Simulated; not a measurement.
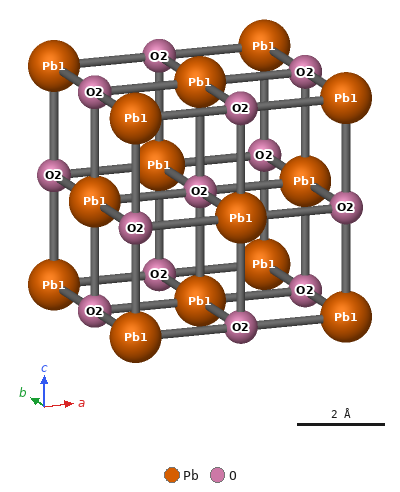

**Figure 1.** The structure as given in the input (ball-and-stick view of the cell 4 times as large as that of the calculation, set on its symmetry axes, seen slightly off an axis; atoms are numbered from 1 in the order of the input). Near neighbours in the crystal (not all of them lie inside the picture): Pb has 6 O at 2.61 Å; O has 6 Pb at 2.61 Å.

# PbO: a failed or faulty run and its cure

System: PbO (Fm-3m, 2 atoms in the cell).
Method of run A: DFT, PBEsol, plane waves, PAW, no spin polarisation.

The structure was built on a prototype by a generator. Some settings of this run were made unusual or wrong on purpose. The geometry comes from this level: r2SCAN. Text and figures count atoms from 1; the logs count them from 0 in places.

### Input file, run A
```yaml
crystal:
  lattice:
    - [0.0, 2.6065174968, 2.6065174968]
    - [2.6065174968, 0.0, 2.6065174968]
    - [2.6065174968, 2.6065174968, 0.0]
  atoms:
    - { symbol: Pb, position: [0.0, 0.0, 0.0] }
    - { symbol: O, position: [0.5, 0.5, 0.5] }
kpoints:
  mp_grid: { grid: [2, 4, 6] }
hamiltonian:
  xc: pbesol
scf:
  occupations: { method: fixed }
  n_extra_bands: 4
output:
  forces: true
  stress: true
  eigenvalues: true
```

Command:
```bash
dft run input.yaml --threads 4 --pin off --max-ram 3686MiB --backend cpu --events-out ev --progress --plain --runs-dir out
```

Hardware: 4 threads of Intel Xeon (Sapphire Rapids), 192 GiB of memory available, shared host.

### Output, shortened to warnings, some set-up lines, iterations and results (run A)
```
Warning: crystal.symmetry: narrowed to the stabiliser of the k-point mesh — unitary ops 48 → 4; excluded 44 operations that carry a point of the 2×4×6 mesh (shift [0, 0, 0]) off the mesh (the run samples exactly the mesh kpoints.mp_grid names, as under crystal.symmetry.detect: false, and its converged state has the mesh's symmetry, not the crystal's; ε∞, the Born charges and the force constants …
Basis set: ecut = 420 eV, 701 PW (Γ), exchange–correlation on 50×50×50 points (8 copies of the dense FFT grid, shifted against one another)
Symmetry: 4 space group operations
k-points: 21 of 48
Initial density: superposition of atomic densities (neutral atoms: chi_scale 0, normalization atom), corrected by the library's trained network
[...]
SCF iter   1: F=—  HF=-12315.183990 eV  |F-HF|=—  |Δ(HF+E_count)|=         —  Δρ=2.78e-2  dr2=2.77e-1  ethr=1.77e-3  ⟨swp⟩=4.3  Hψ=1379  notcnv=0  defer=19
SCF iter   2: F=—  HF=-12315.206678 eV  |F-HF|=—  |Δ(HF+E_count)|=   2.27e-2  Δρ=3.34e-2  dr2=3.68e-1  ethr=1.38e-3  ⟨swp⟩=2.2  Hψ=710  notcnv=0  defer=29
SCF iter   3: F=—  HF=-12315.128416 eV  |F-HF|=—  |Δ(HF+E_count)|=   7.83e-2  Δρ=5.15e-3  dr2=5.89e-3  ethr=1.38e-3  ⟨swp⟩=2.2  Hψ=475  notcnv=0  defer=27
SCF iter   4: F=—  HF=-12315.127060 eV  |F-HF|=—  |Δ(HF+E_count)|=   1.36e-3  Δρ=7.69e-4  dr2=2.09e-4  ethr=2.95e-5  ⟨swp⟩=3.4  Hψ=617  notcnv=0  defer=40
SCF iter   5: F=—  HF=-12315.127033 eV  |F-HF|=—  |Δ(HF+E_count)|=   2.71e-5  Δρ=1.83e-4  dr2=1.58e-5  ethr=1.05e-6  ⟨swp⟩=2.1  Hψ=389  notcnv=0  defer=28
SCF iter   6: F=—  HF=-12315.127031 eV  |F-HF|=—  |Δ(HF+E_count)|=   2.10e-6  Δρ=3.42e-5  dr2=5.08e-7  ethr=7.91e-8  ⟨swp⟩=2.2  Hψ=461  notcnv=0  defer=15
SCF iter   7: F=-12315.127031 eV  HF=-12315.127031 eV  |F-HF|=1.23e-8  |Δ(HF+E_count)|=   9.77e-8  Δρ=5.48e-6  dr2=1.41e-8  ethr=5.00e-10  ⟨swp⟩=6.9  Hψ=1489  notcnv=0
SCF 1 converged in 7 iterations: F = -12315.127031 eV  dr2 = 1.41e-8
SCF converged after 7 iterations
Free energy (F): -12315.127031 eV
Harris-Foulkes:  -12315.127031 eV  (|F-HF|=1.23e-8)
Internal energy: -12315.127031 eV  (E = F + TS)
E sigma→0 (E₀):  -12315.127031 eV
Fermi energy:    10.045083 eV
--- Per-component energies (eV) ---
  E_band       = -23.129706
  E_kinetic    = 459.193069
  E_local      = -1221.769847  (includes V_loc(G=0)·N_el)
  E_nonlocal   = 400.584048
  E_hartree    = 465.902183
  E_xc         = -291.959325
  E_vxc        = -226.187825  (∫ρ·V_xc dr)
  E_paw        = -10405.248398  (= ΣΔE_a)
  E_vpaw       = -366.755149  (= ΣTr[D̂ρ^β])
  E_aug_tail   = 0.002331  (compensation charges beyond the density's cutoff)
  E_ewald      = -1721.928496
  E_core_change = 0.097405  (= ΣΔE_core)
  E_smearing   = -0.000000  (= −TS)
  E_closure    = 0.000000  (closes the sum)
  Σ components = -12315.127031   (vs F -12315.127031, Δ=0.00e0)
--- Forces (eV/Å), atoms counted from 1 ---
  atom   1  Pb     0.00000000     0.00000000     0.00000000
  atom   2  O      0.00000000     0.00000000     0.00000000
  max |Σ_I F_I| component: 9.86e-32 eV/Å
--- Stress (GPa, compression-positive) ---
       -4.099012      -0.141896       0.141896
       -0.141896      -4.005164       0.261444
        0.141896       0.261444      -4.005164
  P = ⅓ Tr σ = -4.0364 GPa (-40.364 kbar)
```

### Diagnose this run and give a change of the input that cures it.

Some settings of this run were drawn to be unusual or wrong. It converged; results that depend on the unusual settings are not reference values. Warnings of the run: the k-point mesh lowers the symmetry that the run can use.

A run of the same system that converges differs from this input as follows (lines with − go, lines with + come):
```diff
-  mp_grid: { grid: [2, 4, 6] }
+  mp_grid: { grid: [6, 6, 6] }
```

### Output, shortened to warnings, some set-up lines, iterations and results (run B)
```
Basis set: ecut = 420 eV, 701 PW (Γ), exchange–correlation on 50×50×50 points (8 copies of the dense FFT grid, shifted against one another)
Symmetry: 48 space group operations
k-points: 16 of 216
Initial density: superposition of atomic densities (neutral atoms: chi_scale 0, normalization atom), corrected by the library's trained network
[...]
SCF iter   1: F=—  HF=-12315.123036 eV  |F-HF|=—  |Δ(HF+E_count)|=         —  Δρ=1.78e-2  dr2=1.10e-1  ethr=1.77e-3  ⟨swp⟩=4.2  Hψ=1044  notcnv=0  defer=12
SCF iter   2: F=—  HF=-12315.133360 eV  |F-HF|=—  |Δ(HF+E_count)|=   1.03e-2  Δρ=2.14e-2  dr2=1.57e-1  ethr=5.48e-4  ⟨swp⟩=2.2  Hψ=523  notcnv=0  defer=23
SCF iter   3: F=—  HF=-12315.101169 eV  |F-HF|=—  |Δ(HF+E_count)|=   3.22e-2  Δρ=3.51e-3  dr2=4.20e-3  ethr=5.48e-4  ⟨swp⟩=2.1  Hψ=315  notcnv=0  defer=18
SCF iter   4: F=—  HF=-12315.100275 eV  |F-HF|=—  |Δ(HF+E_count)|=   8.93e-4  Δρ=3.16e-4  dr2=3.26e-5  ethr=2.10e-5  ⟨swp⟩=2.8  Hψ=432  notcnv=0  defer=24
SCF iter   5: F=—  HF=-12315.100272 eV  |F-HF|=—  |Δ(HF+E_count)|=   3.71e-6  Δρ=4.53e-5  dr2=5.91e-7  ethr=1.63e-7  ⟨swp⟩=2.9  Hψ=384  notcnv=0  defer=12
SCF iter   6: F=-12315.100272 eV  HF=-12315.100272 eV  |F-HF|=1.55e-9  |Δ(HF+E_count)|=   2.67e-7  Δρ=4.94e-6  dr2=6.02e-9  ethr=5.00e-10  ⟨swp⟩=7.4  Hψ=1283  notcnv=0
SCF 1 converged in 6 iterations: F = -12315.100272 eV  dr2 = 6.02e-9
SCF converged after 6 iterations
Free energy (F): -12315.100272 eV
Harris-Foulkes:  -12315.100272 eV  (|F-HF|=1.55e-9)
Internal energy: -12315.100272 eV  (E = F + TS)
E sigma→0 (E₀):  -12315.100272 eV
Fermi energy:    10.065098 eV
--- Per-component energies (eV) ---
  E_band       = -21.594359
  E_kinetic    = 459.667811
  E_local      = -1223.473754  (includes V_loc(G=0)·N_el)
  E_nonlocal   = 400.584489
  E_hartree    = 466.952388
  E_xc         = -292.416002
  E_vxc        = -226.711283  (∫ρ·V_xc dr)
  E_paw        = -10404.586466  (= ΣΔE_a)
  E_vpaw       = -365.568797  (= ΣTr[D̂ρ^β])
  E_aug_tail   = 0.002353  (compensation charges beyond the density's cutoff)
  E_ewald      = -1721.928496
  E_core_change = 0.097405  (= ΣΔE_core)
  E_smearing   = -0.000000  (= −TS)
  E_closure    = 0.000000  (closes the sum)
  Σ components = -12315.100272   (vs F -12315.100272, Δ=0.00e0)
--- Forces (eV/Å), atoms counted from 1 ---
  atom   1  Pb    -0.00000000     0.00000000    -0.00000000
  atom   2  O      0.00000000    -0.00000000     0.00000000
  max |Σ_I F_I| component: 3.18e-29 eV/Å
--- Stress (GPa, compression-positive) ---
       -2.047358       0.000000       0.000000
        0.000000      -2.047358       0.000000
       -0.000000       0.000000      -2.047358
  P = ⅓ Tr σ = -2.0474 GPa (-20.474 kbar)
```

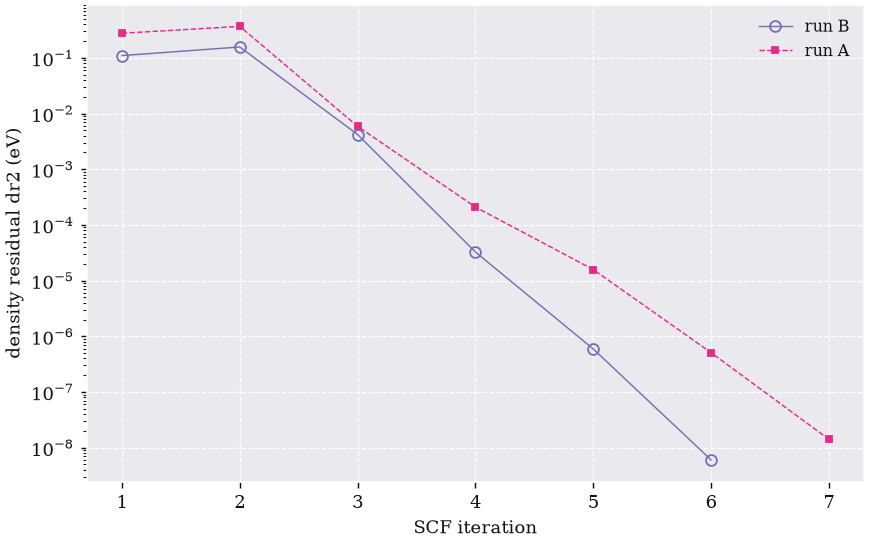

**Figure 2.** Convergence of the two runs: density residual dr2 against the SCF iteration. Run B takes 6 iterations in all, and run A takes 7.

### The two runs side by side

| quantity | run A | run B |
| --- | --- | --- |
| outcome | converged | converged |
| free energy per atom (eV) | −6157.5635 | −6157.5501 |
| gap on the mesh (eV) | 0.49 | 0.65 |
| pressure (GPa) | −4.04 | −2.05 |
| largest force (eV/Å) | 0.000 | 0.000 |
| SCF iterations | 7 | 6 |
| irreducible k-points | 21 | 16 |
| plane waves at Γ | 701 | 701 |

The free energy of run B is 13.4 meV per atom higher, which measures how much it depends on this numerical setting. The gap on the mesh goes from 0.49 to 0.65 eV. The pressure goes from −4.04 to −2.05 GPa. The SCF takes 6 iterations against 7. The irreducible k-points go from 21 to 16.

Notes on run B: Spin–orbit coupling is left out, which matters for Pb.

Of two timed runs behind this (inputs of 2 atoms), the shorter took 0.4 s of wall time and the longer 0.48 s, on 4 threads of Intel Xeon Platinum 8488C (Sapphire Rapids). Of these: PBEsol single point, 0.4 s. The machines were shared, and the program was a development build.
